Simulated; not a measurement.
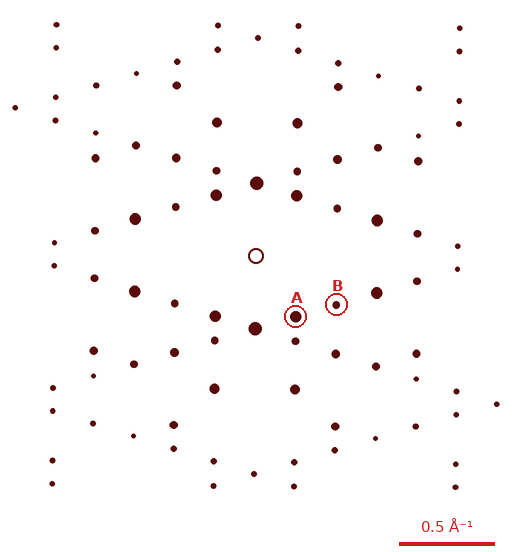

Simulated selected-area electron diffraction pattern (200 kV, kinematic approximation, thin crystal, B = 0.8 Å² for all atoms). Two individuals of a reflection twin are superposed (a geometric construction: whether this twin forms is not tested). Crystal: In, space group P6/mmm (No. 191), a = 5.196 Å, c = 3.204 Å (hexagonal axes), zone axis [101]. Structure: the end point of a relaxation with DFT, LDA (PW92), plane waves (420 eV) with PAW, scalar-relativistic; the starting structure was generated, so it need not be a known form of this composition.

In the first individual spot A is -1 0 1 and spot B is -1 -1 1.

On which plane is the crystal twinned?

Answer. (1-1-1). The spot positions of the combined pattern are mirror-symmetric about the row through 1 -1 -1 (d = 2.610 Å), which both individuals share, while a single individual has only symmetry 2mm without that mirror line. Friedel's law adds a mirror line at right angles, along which no low-index reflection lies.

Which other reflections coincide?

Answer. Off the common row, 1 2 -1, 0 3 0 and their kin fall on spots of the second individual; about 19 % of the first individual's visible spots are shared.

Timing: the run behind this (3 atoms in its input) took 7.6 s of wall time on 2 threads (processor not recorded). The program was a development build.
